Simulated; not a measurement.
System: BN.

Method: relaxed lattice of one prototype by several density functionals, zero stress, symmetry kept, spin-unpolarised plane waves.

prototype rocksalt; atoms in cell 2; periodic directions 3.

What does the calculation give for the volume per atom by functional? The cases: HSE06; r2SCAN; LDA; PBEsol; PBE.

The least value, 5.175 Å³, is that of LDA, and the largest, 5.375 Å³, that of PBE.

```csv
functional,volume per atom (Å³),lattice constant a (Å)
HSE06,5.213,3.468
r2SCAN,5.321,3.492
LDA,5.175,3.459
PBEsol,5.280,3.483
PBE,5.375,3.503
```

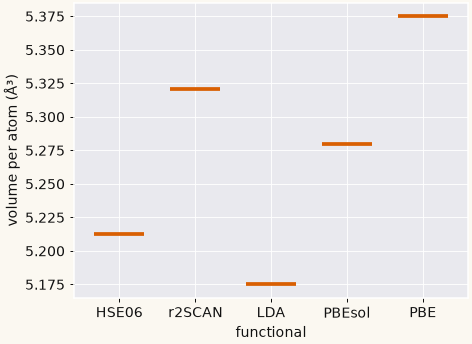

Cost: 5 timed runs behind this (inputs of 2 atoms) took 2.8 to 37 s of wall time each (median 3 s), on 2 threads of Arm Neoverse V1. The hosts were shared with other jobs. The program was a development build.
